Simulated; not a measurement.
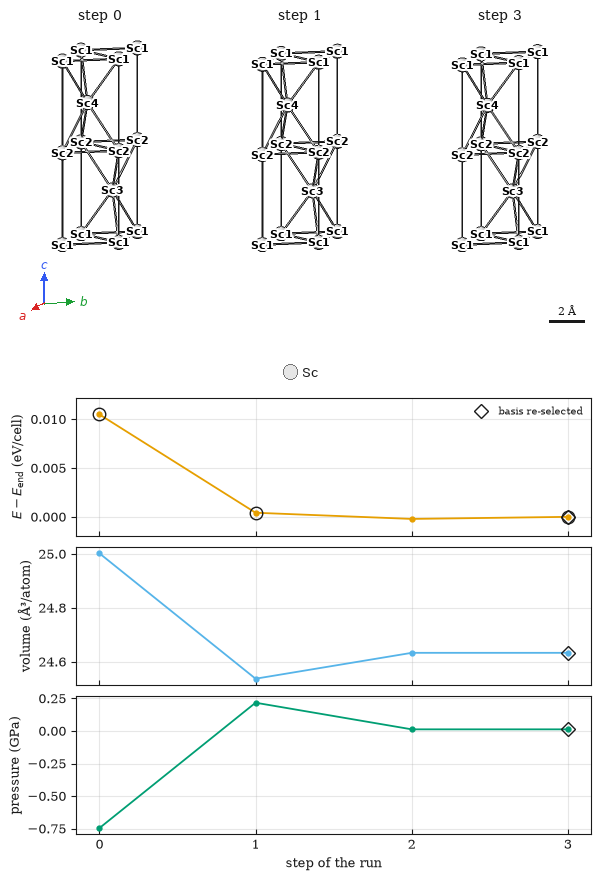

Frames of a relaxation of solid Sc (a generated structure, set up in P6_3/mmc), marked on the history of the run. Style: ball-and-stick. Shown: the cell of the calculation, slightly off an axis.

Phase: dhcp.

These are results of DFT, PBE, plane waves (420 eV) with PAW, scalar-relativistic, not measurements. (plane-wave cutoff 420 eV; k-point mesh 11 × 11 × 3; occupations fermi dirac; smearing width 0.05 eV; collinear spin; cell and atoms relaxed; force threshold 0.01 eV/Å; at most 60 steps)

**What happens along the run?**

The energy falls by 10.5 meV per cell of the calculation in 2 accepted moves (3 points after the start). All forces vanish by symmetry, so only the cell relaxes. The pressure goes from −0.75 to 0.01 GPa. At 1 point the geometry stayed and the basis and grid were re-selected for the new cell (energy shift of 0.2 meV per cell of the calculation at most each time). No atom moves by more than 0.005 Å relative to the cell. The volume changes by −1.5 %, with a = b 3.282 → 3.291 Å (+0.3 %), c 10.720 → 10.502 Å (−2.0 %). Among the contacts that change: Sc1–Sc3 3.282 → 3.241 Å, Sc1–Sc1 3.282 → 3.291 Å. The space group stays P6_3/mmc (No. 194). The program noted that the starting moments weren't kept. The run took 24 s on 2 threads of Intel(R) Xeon(R) 6975P-C (Granite Rapids) (shared host), peak memory 0.57 GiB. Energy changes below include the shifts from bases selected anew. From step 0 to 1: volume −1.9 %, energy −10.1 meV per cell of the calculation. From step 1 to 3: volume +0.4 %, energy −0.4 meV per cell of the calculation.

| step | E − E(0), meV/atom | pressure, GPa | volume, Å³/atom | note |
| --- | --- | --- | --- | --- |
| 0 | 0.00 | -0.75 | 25.002 |  |
| 1 | -2.52 | 0.22 | 24.537 |  |
| 2 | -2.68 | 0.01 | 24.633 |  |
| 3 | -2.62 | 0.01 | 24.633 | same geometry, new basis |
